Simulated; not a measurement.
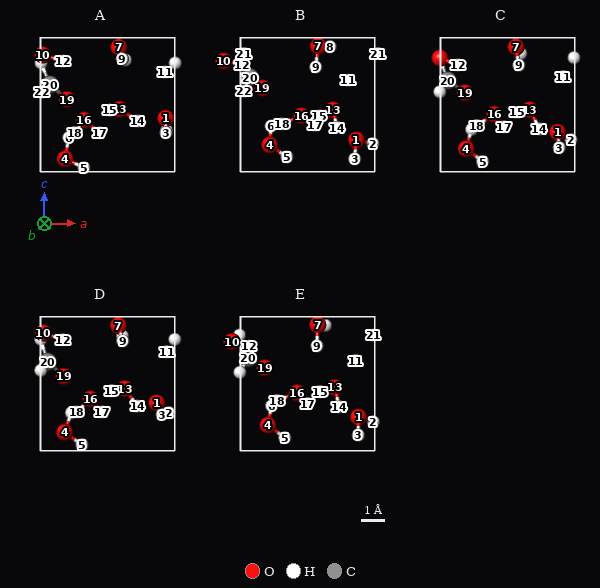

5 geometries from one relaxation of an amorphous cell of composition H₁₄CO₇, in shuffled order. A ball-and-stick model of the cell of the calculation, seen along the b axis.

The cell holds 6 H2O + 1 H2CO. The run prepares the start of a later molecular dynamics calculation, from a guessed geometry.

Level of theory: DFT r2SCAN-D3(BJ), scalar-relativistic, plane waves, PAW. (plane-wave cutoff 500 eV; k-point mesh 1 × 1 × 1; occupations fermi dirac; smearing width 0.05 eV; no spin polarisation; atoms relaxed in a fixed cell; force threshold 0.3 eV/Å; at most 15 steps)

### Put them in the order of the run, from the start to the converged end.

A, D, C, E, B. They are steps 0, 3, 6, 9, 14, at +131 meV per atom, +50.3 meV per atom, +23.0 meV per atom, +7.1 meV per atom relative to the last. The energy falls by 131 meV per atom in 13 accepted moves (14 points after the start). Largest force component: 1.9 eV/Å at the start, 0.24 eV/Å at the end. The line search rejected the trial step at point 12 of the run, counted from 0. The atom that moves furthest is H3 (1.47 Å roughly along [−1 1 −2]). By element the largest moves are H 1.47 Å, O 1.16 Å, C 0.70 Å. The cell doesn't change. Some distances before and after: O19–C20 1.220 → 1.210 Å, O13–H15 0.969 → 0.977 Å, O13–H14 0.969 → 0.963 Å, C20–H22 1.104 → 1.100 Å. Among the angles between lasting bonds that change: H5–O4–H6 104.0° → 107.0°, H21–C20–H22 115.7° → 117.8°. The run took 2.8 min on 1 thread of Arm Neoverse V1, with other jobs on the host, peak memory 0.49 GiB.

Limits of the set-up: the program's low-accuracy preset was used; the periodic images lie only 6.0 Å apart, so the values are limited by the cell's size.
